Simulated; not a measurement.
```xyz
16
Lattice="-7.0306 0.0000 0.0000 -3.5153 7.0306 0.0000 -3.5153 0.0000 -7.0306" Properties=species:S:1:pos:R:3 pbc="T T T"
Ca  -10.5512    7.0070   -3.4873
Gd   -7.0357    3.4500   -3.4866
Gd  -10.5511    3.4920   -7.0030
Gd   -7.0358    7.0076   -3.4879
Gd  -10.5511    7.0067   -6.9604
Gd   -3.5205    3.5320   -3.4861
Gd   -7.0358    3.4924   -7.0035
Gd   -3.5206    7.0062   -0.0118
Cu   -5.1983    1.7641   -1.6945
Cu   -5.3594    5.2189   -1.6980
Cu   -8.7136    5.2136   -5.2758
Cu   -1.8426    1.7642   -1.6944
Cu   -5.1984    1.7694   -5.2794
Cu   -8.7121    5.2190   -1.6980
Cu   -5.3579    5.2136   -5.2759
Cu   -8.8731    1.7695   -5.2794
```

Built by placing these elements on a known structure type; spin-polarised.

The calculation used DFT PBE, scalar-relativistic, plane waves, PAW.

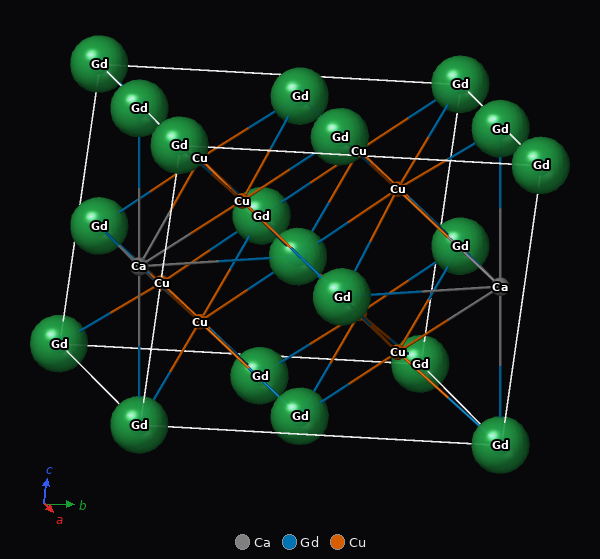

CaGd$_{7}$Cu$_{8}$ (cell with a defect). Isosurface of the spin density (up minus down) at +2 e/Å³ (green), seen slightly off an axis. Sticks mark near contacts.

In a PAW calculation such maps are meaningful between the atoms, not at the nuclei.

### Which atoms carry the moments, and with what signs?

The largest spin moments sit on Gd: +7.0 μB (×7) in one cell of 16 atoms: parallel moments (a ferromagnetic arrangement) in this solution. The cell of the calculation (16 atoms) carries 49.7 μB of net spin moment.

Run time: the PBE relaxation behind this (16 atoms in its input) needed 14 min on 8 threads of Arm Neoverse V1, with a peak memory of 5.1 GiB. Launch command: `dft run input.yaml --threads 8 --pin off --max-ram 14336MiB --backend cpu --events-out ev --progress --plain --runs-dir out`. The host was shared, and the program was a development build.
